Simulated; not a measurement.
System: cubic perovskite-type CaHfO$_{3}$, space group Pm-3m (No. 221), 5 atoms in the cell, relaxed with r2SCAN; cubic a = 4.082 Å. Starting point: PBE, built-in PAW set, no spin polarisation, no spin-orbit coupling, 4×4×4 k mesh, 420 eV cutoff, fixed occupations. Many-body step: G0W0 with empty bands 203, screening cutoff 120 eV and frequency treatment contour deformation.

In PBE the smallest gap over these k points is 3.73 eV, with direct gaps of 3.94 eV at Γ, 4.89 eV at X and 5.08 eV at R.

Q: What does G0W0 give?

A: Over the k points that were corrected, the smallest gap goes from 3.73 eV in PBE (R to Γ) to 5.47 eV in G0W0 (R to Γ), a change of +1.74 eV (+47 %). Counted from the valence top, the lowest empty level moves by +1.74 eV at Γ, +1.51 eV at X and +2.58 eV at R; over the 9 points that were corrected the shifts run from +1.51 to +2.72 eV: a spread of 1.21 eV on a mean of 2.23 eV, so one scissor shift doesn't describe this level. Only two empty levels a point were corrected, so a higher one could drop under them. The top filled level also moves against the valence top, by −0.16 eV at (0.00, 0.25, 0.25). The quasiparticle weight (renormalisation factor) lies between 0.75 and 0.82 for the top filled and first empty levels.

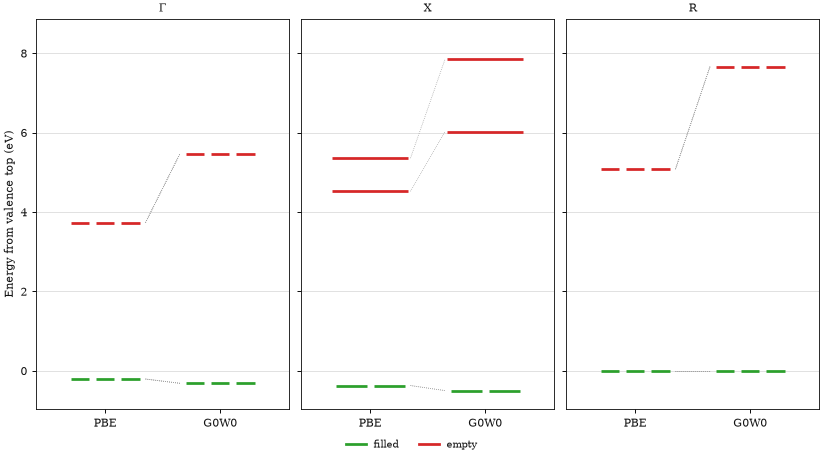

Levels at Γ, X and R in PBE and in G0W0, each set counted from its own valence top. Degenerate partners of corrected states are drawn at the same energy.

```
k point  PBE direct gap (eV)  G0W0 direct gap (eV)
      Γ                 3.94                  5.79
      X                 4.89                  6.53
      R                 5.08                  7.66
```

Spin-orbit coupling is left out, which matters for Hf. CaHfO3 is cubic only at high temperature; at room temperature it is distorted. Bands, cutoffs and mesh are finite, so these values aren't at the basis limit.
